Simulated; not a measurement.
# How much does As in Ru(0001), 2x2 scatter?

How strong a scatterer is As in Ru(0001), 2x2, and does relaxation matter?

Method: plane-wave DFT, PBE, PAW files; ballistic transport by layer matching (Landauer), zero bias; PAW set soft_1, in the first sound run; inputs show where later runs differ.

## (1) Starting point

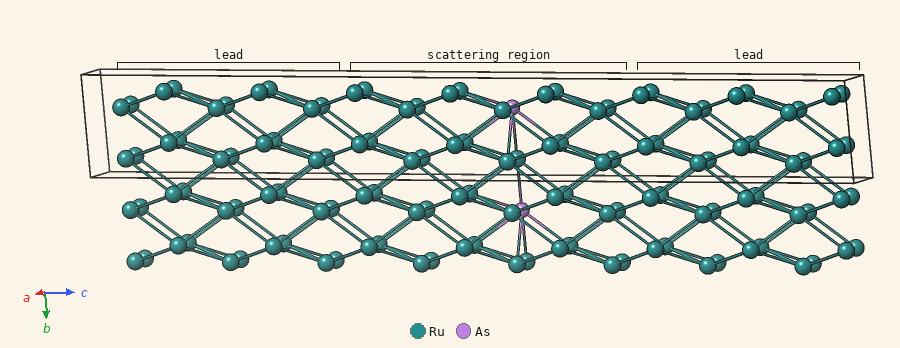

The starting structure, seen from the side, with the c axis across the page (ruthenium teal, arsenic purple). 1×2×1 cells are drawn.

The cell holds 64 atoms: 63 Ru and 1 As. Its edges and angles: a = 5.412 Å, b = 5.412 Å, c = 34.255 Å, α = 90.0°, β = 90.0°, γ = 120.0°. It derives from Ru. Regions: lead, 40 atoms (40 Ru); scattering region, 24 atoms (23 Ru and 1 As). The structure is stacked along c, and the current runs across the ab planes.

## (2) Transmission at ideal sites

The defect sits in one plane of the supercell, all atoms on ideal sites; the layers about the cell's end are the lead. The mesh across the current, 12×12, is finer than the density's, because channels open and close sharply across the zone. Energies from -0.1 to 0.1 eV in steps of 0.05 eV are too few for the program's thermal sum, so it prints no conductance; for a metal the transmission near the Fermi level serves, at a fraction of the cost.

File input.yaml:

```yaml
crystal:
  lattice:
    - [5.4116, 0.0, 0.0]
    - [-2.7058, 4.6865830751, 0.0]
    - [0.0, 0.0, 34.2552]
  atoms:
    - { symbol: Ru, position: [0.1666666667, 0.3333333333, 0.03125] }
    - { symbol: Ru, position: [0.1666666667, 0.8333333333, 0.03125] }
    - { symbol: Ru, position: [0.6666666667, 0.3333333333, 0.03125] }
    - { symbol: Ru, position: [0.6666666667, 0.8333333333, 0.03125] }
    - { symbol: Ru, position: [0.3333333333, 0.1666666667, 0.09375] }
    - { symbol: Ru, position: [0.3333333333, 0.6666666667, 0.09375] }
    - { symbol: Ru, position: [0.8333333333, 0.1666666667, 0.09375] }
    - { symbol: Ru, position: [0.8333333333, 0.6666666667, 0.09375] }
    - { symbol: Ru, position: [0.1666666667, 0.3333333333, 0.15625] }
    - { symbol: Ru, position: [0.1666666667, 0.8333333333, 0.15625] }
    - { symbol: Ru, position: [0.6666666667, 0.3333333333, 0.15625] }
    - { symbol: Ru, position: [0.6666666667, 0.8333333333, 0.15625] }
    - { symbol: Ru, position: [0.3333333333, 0.1666666667, 0.21875] }
    - { symbol: Ru, position: [0.3333333333, 0.6666666667, 0.21875] }
    - { symbol: Ru, position: [0.8333333333, 0.1666666667, 0.21875] }
    - { symbol: Ru, position: [0.8333333333, 0.6666666667, 0.21875] }
    - { symbol: Ru, position: [0.1666666667, 0.3333333333, 0.28125] }
    - { symbol: Ru, position: [0.1666666667, 0.8333333333, 0.28125] }
    - { symbol: Ru, position: [0.6666666667, 0.3333333333, 0.28125] }
    - { symbol: Ru, position: [0.6666666667, 0.8333333333, 0.28125] }
    - { symbol: Ru, position: [0.3333333333, 0.1666666667, 0.34375] }
    - { symbol: Ru, position: [0.3333333333, 0.6666666667, 0.34375] }
    - { symbol: Ru, position: [0.8333333333, 0.1666666667, 0.34375] }
    - { symbol: Ru, position: [0.8333333333, 0.6666666667, 0.34375] }
    - { symbol: Ru, position: [0.1666666667, 0.3333333333, 0.40625] }
    - { symbol: Ru, position: [0.1666666667, 0.8333333333, 0.40625] }
    - { symbol: Ru, position: [0.6666666667, 0.3333333333, 0.40625] }
    - { symbol: Ru, position: [0.6666666667, 0.8333333333, 0.40625] }
    - { symbol: Ru, position: [0.3333333333, 0.1666666667, 0.46875] }
    - { symbol: Ru, position: [0.3333333333, 0.6666666667, 0.46875] }
    - { symbol: Ru, position: [0.8333333333, 0.1666666667, 0.46875] }
    - { symbol: Ru, position: [0.8333333333, 0.6666666667, 0.46875] }
    - { symbol: As, position: [0.1666666667, 0.3333333333, 0.53125] }
    - { symbol: Ru, position: [0.1666666667, 0.8333333333, 0.53125] }
    - { symbol: Ru, position: [0.6666666667, 0.3333333333, 0.53125] }
    - { symbol: Ru, position: [0.6666666667, 0.8333333333, 0.53125] }
    - { symbol: Ru, position: [0.3333333333, 0.1666666667, 0.59375] }
    - { symbol: Ru, position: [0.3333333333, 0.6666666667, 0.59375] }
    - { symbol: Ru, position: [0.8333333333, 0.1666666667, 0.59375] }
    - { symbol: Ru, position: [0.8333333333, 0.6666666667, 0.59375] }
    - { symbol: Ru, position: [0.1666666667, 0.3333333333, 0.65625] }
    - { symbol: Ru, position: [0.1666666667, 0.8333333333, 0.65625] }
    - { symbol: Ru, position: [0.6666666667, 0.3333333333, 0.65625] }
    - { symbol: Ru, position: [0.6666666667, 0.8333333333, 0.65625] }
    - { symbol: Ru, position: [0.3333333333, 0.1666666667, 0.71875] }
    - { symbol: Ru, position: [0.3333333333, 0.6666666667, 0.71875] }
    - { symbol: Ru, position: [0.8333333333, 0.1666666667, 0.71875] }
    - { symbol: Ru, position: [0.8333333333, 0.6666666667, 0.71875] }
    - { symbol: Ru, position: [0.1666666667, 0.3333333333, 0.78125] }
    - { symbol: Ru, position: [0.1666666667, 0.8333333333, 0.78125] }
    - { symbol: Ru, position: [0.6666666667, 0.3333333333, 0.78125] }
    - { symbol: Ru, position: [0.6666666667, 0.8333333333, 0.78125] }
    - { symbol: Ru, position: [0.3333333333, 0.1666666667, 0.84375] }
    - { symbol: Ru, position: [0.3333333333, 0.6666666667, 0.84375] }
    - { symbol: Ru, position: [0.8333333333, 0.1666666667, 0.84375] }
    - { symbol: Ru, position: [0.8333333333, 0.6666666667, 0.84375] }
    - { symbol: Ru, position: [0.1666666667, 0.3333333333, 0.90625] }
    - { symbol: Ru, position: [0.1666666667, 0.8333333333, 0.90625] }
    - { symbol: Ru, position: [0.6666666667, 0.3333333333, 0.90625] }
    - { symbol: Ru, position: [0.6666666667, 0.8333333333, 0.90625] }
    - { symbol: Ru, position: [0.3333333333, 0.1666666667, 0.96875] }
    - { symbol: Ru, position: [0.3333333333, 0.6666666667, 0.96875] }
    - { symbol: Ru, position: [0.8333333333, 0.1666666667, 0.96875] }
    - { symbol: Ru, position: [0.8333333333, 0.6666666667, 0.96875] }
kpoints:
  mp_grid: { grid: [5, 5, 1] }
hamiltonian:
  xc: pbe
  pseudopotentials: { kind: paw, paw: { folder: soft_1 } }
scf:
  occupations: { method: fermi_dirac, width: 0.1 }
output:
  transmission: { leads: [[0, 8]], kmesh: [12, 12], e_range: [-0.1, 0.1], de: 0.05 }
  write_potential: true
  write_density: true
  volumetric_format: npy
  elf: true
```

Run with:

```
> dft run input.yaml --threads 4 --pin off --max-ram 15360MiB --backend cpu --events-out ev --progress --plain --runs-dir out
```

Numbers of over 12 decimals in the logs are rounded to 6 here.

The log of the run:

```text
Engine: dft, x86_64-unknown-linux-gnu
Pseudopotentials: kind: paw
Pseudopotential: Ru, paw, valence charge 16, recommended cutoff 420 eV (normal), soft_1/Ru.paw
Pseudopotential: As, paw, valence charge 15, recommended cutoff 420 eV (normal), soft_1/As.paw
Functional definition: PBE
  parameter kappa = 0.804
  parameter beta = 0.066725
  exchange = pbe_x(kappa = kappa, mu = beta*pi^2/3)
  correlation = pbe_c(beta = beta)
Crystal: 64 atoms, lattice volume = 868.777 Å³
Basis set: ecut = 420 eV, 16909 PW (Γ)
Bands: 614, of which v1, the nominal top of the filled ones, is band 512 counted from 1 (511 counted from 0)
Symmetry: 12 space group operations
Space group: P-6m2 (ITA 187), of the structure as read, at distance tolerance 9.5e-5 Å
k-points: 5 of 25 (time reversal used)
Non-local potential: Ru, projectors of the file, l = 0: 3, l = 1: 2, l = 2: 2, l = 3: 1
Non-local potential: As, projectors of the file, l = 0: 2, l = 1: 2, l = 2: 3, l = 3: 1
PAW form: soft (Blöchl's): semilocal exchange-correlation on the pseudo side does not see the compensation charge
PAW one-centre angular grid: Ru, 590 points (default); XC on 64 Gauss nodes
PAW one-centre angular grid: As, 590 points (default); XC on 64 Gauss nodes
Initial density: superposition of atomic densities (chi_scale 0.1, normalization cell, long waves kept (reshape's long-wave potential 0.12 eV rms))
Initial wavefunctions: pseudopotential atomic-orbital guess
Functional: x = pbe(κ = 0.804, μ = 0.219515), c = pbe(β = 0.066725)
SCF iter   1: F=—  HF=-375254.475507 eV  |F-HF|=—  |Δ(HF+E_count)|=         —  Δρ=1.21e-1  dr2=2.20e2  ethr=3.10e-3  ⟨swp⟩=5.0  Hψ=9838  notcnv=0  defer=2
preconditioner: auto → Kerker (q_TF=auto, 2.804 Å⁻¹)  [metal: Δε(μ)=0.017 eV  Ē_g=5.324 eV  σ=0.100 eV  W_gap=0.04  n_scr=348 (ndim 8)  ℏωp=28.4 eV  f_vac=0.000  D(μ)=54.68/eV (n_scr^D=534)]
SCF iter   2: F=—  HF=-375223.893493 eV  |F-HF|=—  |Δ(HF+E_count)|=    3.06e1  Δρ=5.85e-2  dr2=6.52e1  ethr=3.10e-3  ⟨swp⟩=2.8  Hψ=6093  notcnv=0  defer=43
SCF iter   3: F=—  HF=-375215.681655 eV  |F-HF|=—  |Δ(HF+E_count)|=    8.21e0  Δρ=8.59e-3  dr2=5.52e-1  ethr=3.10e-3  ⟨swp⟩=2.4  Hψ=4729  notcnv=0  defer=43
SCF iter   4: F=—  HF=-375215.743212 eV  |F-HF|=—  |Δ(HF+E_count)|=   6.16e-2  Δρ=1.68e-3  dr2=3.66e-1  ethr=5.40e-5  ⟨swp⟩=1.0  Hψ=3535  notcnv=0  defer=43
SCF iter   5: F=—  HF=-375215.742468 eV  |F-HF|=—  |Δ(HF+E_count)|=   7.45e-4  Δρ=5.24e-4  dr2=8.71e-2  ethr=3.58e-5  ⟨swp⟩=1.0  Hψ=3027  notcnv=0  defer=43
SCF iter   6: F=—  HF=-375215.742554 eV  |F-HF|=—  |Δ(HF+E_count)|=   8.63e-5  Δρ=1.36e-4  dr2=8.49e-3  ethr=8.51e-6  ⟨swp⟩=1.0  Hψ=3027  notcnv=0  defer=43
SCF iter   7: F=—  HF=-375215.742473 eV  |F-HF|=—  |Δ(HF+E_count)|=   8.05e-5  Δρ=4.58e-5  dr2=1.02e-3  ethr=8.30e-7  ⟨swp⟩=2.0  Hψ=3058  notcnv=0  defer=43
SCF iter   8: F=—  HF=-375215.742448 eV  |F-HF|=—  |Δ(HF+E_count)|=   2.58e-5  Δρ=2.04e-5  dr2=1.23e-4  ethr=9.94e-8  ⟨swp⟩=2.0  Hψ=3057  notcnv=0  defer=43
SCF iter   9: F=—  HF=-375215.742465 eV  |F-HF|=—  |Δ(HF+E_count)|=   1.77e-5  Δρ=4.29e-6  dr2=6.29e-6  ethr=1.20e-8  ⟨swp⟩=1.0  Hψ=3027  notcnv=0  defer=43
SCF iter  10: F=—  HF=-375215.744801 eV  |F-HF|=—  |Δ(HF+E_count)|=   2.34e-3  Δρ=1.47e-6  dr2=1.06e-7  ethr=6.15e-10  ⟨swp⟩=1.0  Hψ=3027  notcnv=0  defer=43
SCF iter  11: F=-375215.744801 eV  HF=-375215.744801 eV  |F-HF|=3.10e-8  |Δ(HF+E_count)|=   3.43e-9  Δρ=2.96e-7  dr2=3.11e-8  ethr=9.78e-12  ⟨swp⟩=7.4  Hψ=6717  notcnv=0
SCF 1 converged in 11 iterations: F = -375215.744801 eV  dr2 = 3.11e-8
  greatest PAW one-centre occupation: 1.000 electrons in one spin orbital (limit 2), on the Ru atom at site 39 (counted from 0), in its partial waves of l = 0
transmission: 120 of 1197 steps passed
transmission: 240 of 1197 steps passed
[...]
transmission: 1197 of 1197 steps passed
SCF converged after 11 iterations
Free energy (F): -375215.744801 eV
Harris-Foulkes:  -375215.744801 eV  (|F-HF|=3.10e-8)
Internal energy: -375213.637736 eV  (E = F + TS)
E sigma→0 (E₀):  -375214.691268 eV
Entropy (-TS):   -2.107065 eV (-32.923 meV/atom)
Fermi energy:    23.286557 eV
--- Per-component energies (eV) ---
  E_band       = -3657.598150
  E_kinetic    = 29115.423841
  E_local      = -81420.997036  (includes V_loc(G=0)·N_el)
  E_nonlocal   = 25603.321575
  E_hartree    = 27410.053746
  E_xc         = -10792.226351
  E_vxc        = -13633.978225  (∫ρ·V_xc dr)
  E_paw        = -222614.165454  (= ΣΔE_a)
  E_vpaw       = -18141.512024  (= ΣTr[D̂ρ^β])
  E_aug_tail   = 0.039424  (compensation charges beyond the density's cutoff)
  E_ewald      = -142515.087480
  E_smearing   = -2.107065  (= −TS)
  E_closure    = 0.000000  (closes the sum)
  Σ components = -375215.744801   (vs F -375215.744801, Δ=0.00e0)
--- Band table (eV; the first three rows and the last of 5) ---
  k-point 0: bands = [... 508 lower, 24.0382, 24.0516, 24.0571, 24.0571, 24.0843, 24.1500, 24.1500, 24.2221, ... 98 higher]
  k-point 1: bands = [... 508 lower, 23.5564, 23.6064, 23.7727, 23.7879, 23.8159, 23.8238, 23.8292, 23.8335, ... 98 higher]
  k-point 2: bands = [... 508 lower, 23.0112, 23.0397, 23.0798, 23.1190, 23.1255, 23.2371, 23.2426, 23.3273, ... 98 higher]
  k-point 4: bands = [... 508 lower, 22.9259, 22.9436, 22.9715, 23.0498, 23.1536, 23.1807, 23.2570, 23.2824, ... 98 higher]
--- Transmission ---
  basis      : 223 plane waves across, 63 finite elements along
  points     : 19, standing for a mesh of 12 x 12
  energies   : 5 from -0.100000 to 0.100000 eV about the Fermi level, 0.050000 eV apart; the leads are filled to 0.000000 eV, and channels, transmission and decay are at 0.000000 eV
  crystal 0  : Ru8, at the sites [0, 8], period 4.2819 Å, over 32.11 Å; its Hamiltonian steps by up to 2.5 meV
    offset         : up to 0.0000 Å between an atom of the period and one for which it stands
    channels       : 5.930556e0 a spin
    conductance    : none, the energies end too early or step too widely for 300 K: set another output.transmission.e_range or a lower de, or, where they end at an eighth of basis.ecutwfc, a higher one
  junction   : crystal 0 to crystal 0, 1.44 to 31.42 Å
    transmission   : 3.319247e0 a spin
    conductance    : none, the energies end too early or step too widely for 300 K: set another output.transmission.e_range or a lower de, or, where they end at an eighth of basis.ecutwfc, a higher one
```

Elapsed: 3 min, on 4 threads of Intel Xeon Platinum 8488C (Sapphire Rapids), shared host; peak memory 8.2 GiB; 10 min of CPU time.

This run has no spin polarisation although its electron count is odd.

This step gave:

* free energy: -375215.7448 eV
* energy at zero smearing: -375214.6913 eV
* Fermi energy: 23.29 eV
* cell area: 25.36 Å²
* transmission per spin nearest the Fermi level: 3.319
* open channels per spin nearest the Fermi level: 5.931
* step of the lead's potential: 2.5 meV

Per spin. Transmission, zone mean against energy, zero at the Fermi level:

```
energy (eV)  transmission, zone mean
    -0.1000                     3.33
    -0.0500                     3.42
     0.0000                     3.32
     0.0500                     3.26
     0.1000                     3.10
```

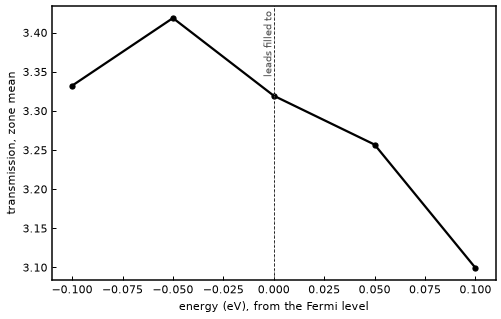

Transmission, zone mean against energy.

Per spin. Table of open channels, zone mean, lead by energy, zero at the Fermi level:

```
energy (eV)  open channels, zone mean, lead
    -0.1000                            5.64
    -0.0500                            6.01
     0.0000                            5.93
     0.0500                            5.64
     0.1000                            5.22
```

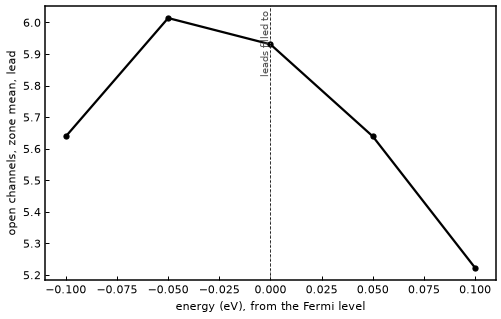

Open channels, zone mean, lead, plotted against energy.

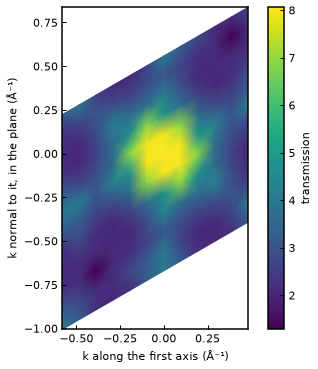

Transmission over k1 and k2. At 0.0000 eV from the Fermi level.

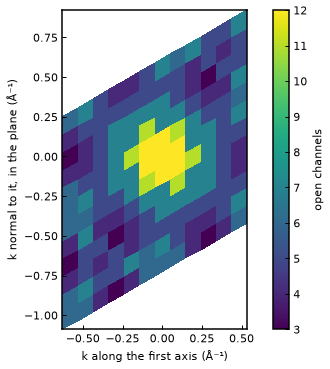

Open channels over k1 and k2. At 0.0000 eV from the Fermi level.

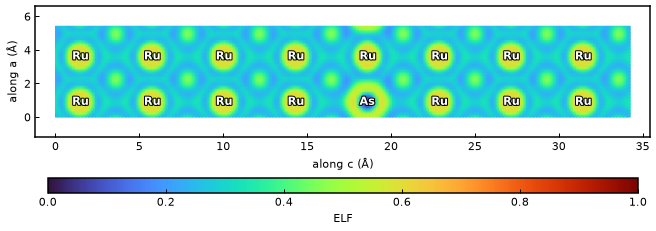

ELF in the ca plane at fractional y = 0.333, with atoms of Ru and As within 0.2 Å of it. It is the smooth field of the valence electrons, not physical close to the nuclei.

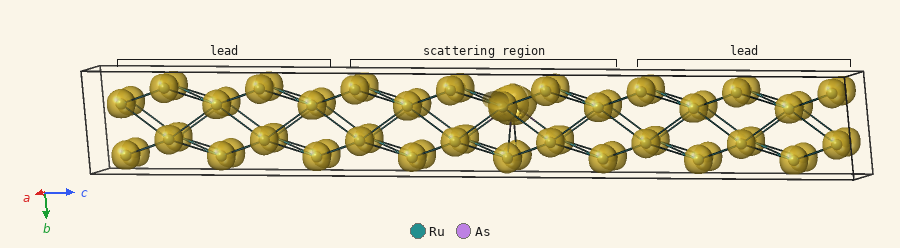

Surface of ELF = 0.55.

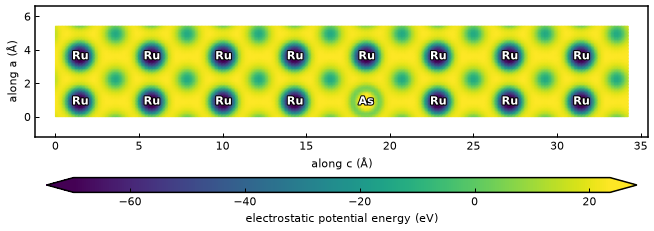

Electrostatic potential energy in the ca plane at fractional y = 0.333, with atoms of Ru and As within 0.2 Å of it. With pseudopotentials it is smooth inside the atoms' cores, unlike the true potential.

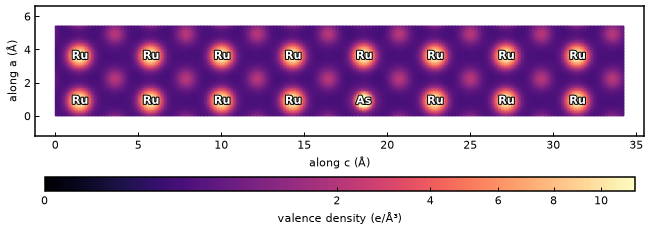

Valence density in the ca plane at fractional y = 0.333, with atoms of Ru and As within 0.2 Å of it. It is the smooth field of the valence electrons, not physical close to the nuclei. The colour scale is stretched toward low values.

Over the solved energies the transmission per spin lies between 3.10 and 3.42, out of 5.69 channels of the lead on average (up to 6.01).

## (3) Resistance at ideal sites

This step: plane-wave DFT, PBE, PAW files; ballistic transport by layer matching (Landauer), zero bias; area resistance of the defect plane and resistivity an atomic per cent; PAW set soft_1.

This step gave:

| Item | Value |
| --- | --- |
| area resistance | 0.4240 fΩ m² |
| T over the leads' mean channel count | 0.5684 |
| resistivity per at.% scaled from this dense plane, with the factor 3/4 for isotropic scattering | 5.942 µΩ cm |

Averaged over the energies near the Fermi level, 56.8 % of the channels pass, which makes 0.424 fΩ m².

By hand, with T and the leads' channels N averaged over the energies near the Fermi level: RA = A (h/2e²)(1/T − 1/N) = 25.36×10⁻²⁰ m² × 12 906 Ω × (1/3.332 − 1/5.861) = 0.424 fΩ m². Per atomic per cent: RA × A / V_atom × 0.01 × 3/4 = 5.94 µΩ cm, with the host's V_atom = 13.57 Å³.

(Part 1 of 3 ends here.)

[Logs are printed without paths, hosts, clocks, repeated set-up lines and the standing remarks that a program may print on its own settings, such as how far it seeks lower states.]

[Hosts, paths, dates, database ids (printed as entryN), source tags and the programs' standing remarks are cut or masked in the printed files.]
